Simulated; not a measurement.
**EuGa₂: geometry relaxation (part 3 of 3)**

Continued. System: EuGa₂ (P6/mmm, 3 atoms in the cell). Method: DFT PBEsol, scalar-relativistic, plane waves, PAW, spin-polarised; cutoff 420 eV, 9×9×8 k-mesh, Gaussian smearing of 0.05 eV, collinear spins. The structure was built on a prototype by a generator; it need not be a known phase.

Geometry of the input (Å; fractional positions):
```
4.3017  0.0000  0.0000
-2.1508  3.7253  0.0000
0.0000  0.0000  4.6577
Eu 0.0000  0.0000  0.0000
Ga 0.3333  0.6667  0.5000
Ga 0.6667  0.3333  0.5000
```

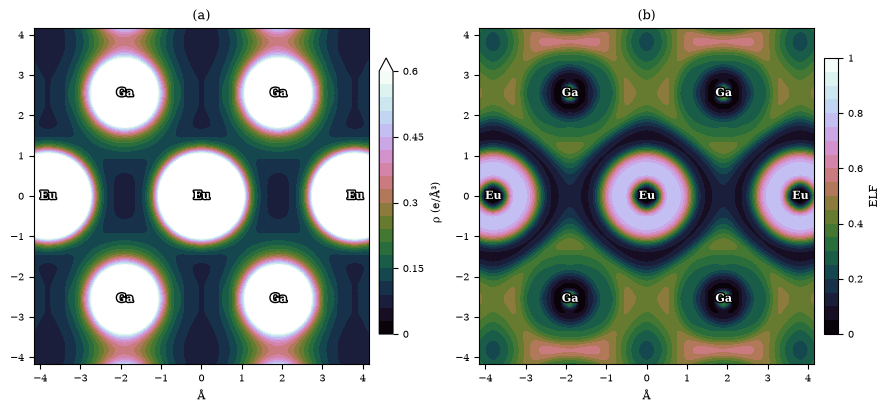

**Figure 1.** (a) valence pseudo-density; (b) ELF on the (110) plane of the conventional cell. Eu–Ga (3.18 Å): the density is about 0.14 e/Å³ at the midpoint; the ELF is about 0.15 at the midpoint (no shared electron pair). Away from the nuclei the density in this plane falls to 0.07 e/Å³ at its lowest. The strong features right at Eu lie inside the PAW spheres (semicore, d or f shells) and say nothing about bonding.

Run time: the PBEsol cell relaxation behind this (3 atoms in its input) needed 42 s of wall time on 8 threads of Arm Neoverse V1, with a peak memory of 0.63 GiB. The host was shared, so the time is rough. The program was a development build.
